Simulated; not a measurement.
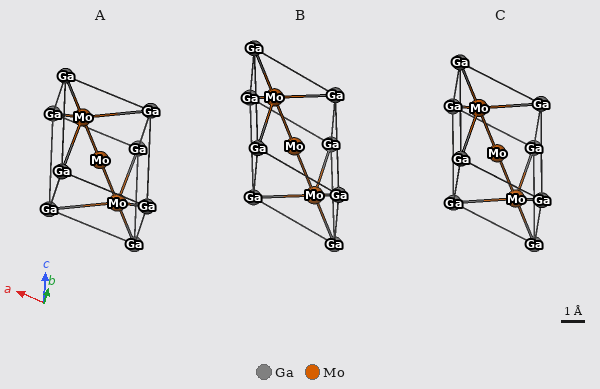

3 geometries from one relaxation of a crystal of GaMo$_{3}$ (a generated structure, set up in R-3m) (coarse preliminary run), in shuffled order. Style: ball-and-stick. Shown: the cell of the calculation, from a free direction.

These are results of DFT PBE, scalar-relativistic, plane waves, PAW, not measurements. Settings: plane-wave cutoff 420 eV; k-point mesh 6 × 6 × 6; occupations gaussian; smearing width 0.1 eV; no spin polarisation; cell and atoms relaxed; force threshold 0.04 eV/Å; at most 70 steps.

### Order the frames from highest to lowest energy.

A, C, B. They are steps 0, 2, 9, at +680 meV per atom, +80.5 meV per atom relative to the last. The largest moves relative to the cell, 0.031 Å, are those of Mo atoms. Ga stays in place. The volume changes by −11.4 %, with a = b = c 4.288 → 4.444 Å (+3.7 %), α 72.9° → 60.0°, β 72.9° → 60.0°, γ 72.9° → 60.0°. Near-neighbour distances that change, for instance: Ga–Mo 2.313 → 2.721 Å, Mo–Mo 2.367 → 2.721 Å, Ga–Mo 3.050 → 2.722 Å, Mo–Mo 3.036 → 2.722 Å. The space group (tolerance 0.01 Å) goes from R-3m (No. 166) to Fm-3m (No. 225). Over 7 accepted moves (9 points after the start) the energy falls by 680 meV per atom. Largest force component: 1.9 eV/Å at the start, 0.00034 eV/Å at the end. Pressure: −5.10 GPa at the start and 0.01 GPa at the end. The SCF was repeated twice at an unchanged geometry on a basis and grid sized afresh for the cell, which shifted the energy by 1.2 meV per atom at most. Cost: 40 s on 1 thread of Arm Neoverse V2 (shared host), peak memory 0.37 GiB.
